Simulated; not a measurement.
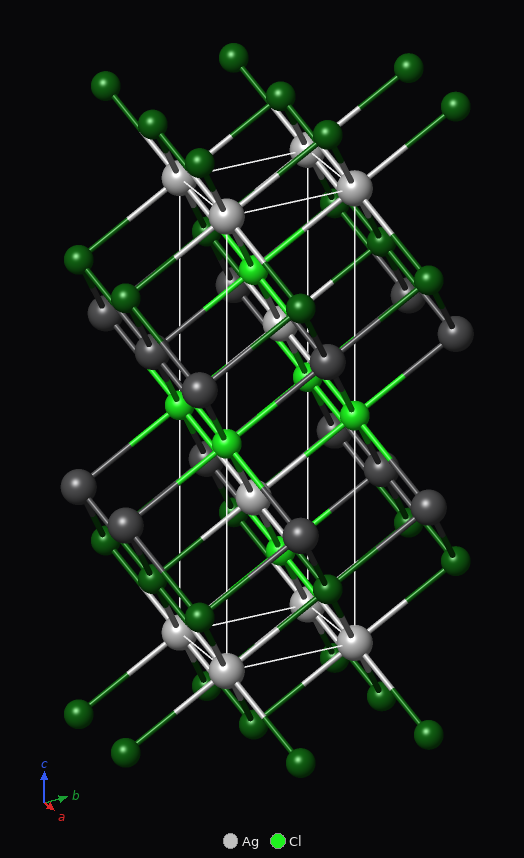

The image is a ball-and-stick drawing of a crystal, viewed slightly off an axis. The box is the conventional unit cell; atoms on or close to its faces, edges and corners are drawn wherever they repeat. Bonded atoms from the next cells complete the picture, in fainter colours.

AgCl, space group R-3m (No. 166), a = 3.922 Å, b = 3.922 Å, c = 10.087 Å, α = 90.00°, β = 90.00°, γ = 120.00°. The cell started as a structure type filled with these elements by a generator (whether the compound takes this form wasn't checked). The cell was then strained or its atoms displaced on purpose. It went into a calculation with the program.

This one geometry was computed with an electronic-structure code (DFT, plane waves, PAW) at three levels of theory: PBE, r2SCAN and HSE06. It was relaxed with r2SCAN and then strained.

Q: Which level gives the highest pressure at this volume, and what does that say about its equilibrium volume?

A: Highest: PBE (-0.6 GPa) and HSE06 (-0.8 GPa), which points to the largest equilibrium volume. Lowest, with the smallest volume: r2SCAN (-2.2 GPa). Levels within 0.5 GPa of each other can't be told apart.

Q: How does the band gap change with the level of theory?

A: PBE: a gap of 0.88 eV, indirect; r2SCAN: a gap of 1.43 eV, indirect; HSE06: a gap of 2.38 eV, indirect.

Q: Collect the results in a table.

A:
| level | cutoff (eV) | k-mesh of the run's cell | gap (eV) | pressure (GPa) |
| --- | --- | --- | --- | --- |
| PBE | 420 | 8×8×8 | 0.88 | -0.6 |
| r2SCAN | 500 | 8×8×8 | 1.43 | -2.2 |
| HSE06 | 420 | 6×6×6 | 2.38 | -0.8 |

Gaps are taken on the k-mesh, the band path or extra points of each run.

Wall times with 2 atoms in the input: PBE single point, 1.7 s; r2SCAN single point, 4.2 s; HSE06 single point, 72 s. They ran on 2 threads of Intel Xeon Platinum 8259CL (Skylake/Cascade Lake). Launch command: `dft run input.yaml --threads 2 --pin off --max-ram 2211MiB --backend cpu --events-out ev --progress --plain --runs-dir out`. This isn't a like-for-like benchmark. The hosts were shared, so the times are rough. The program was a development build.
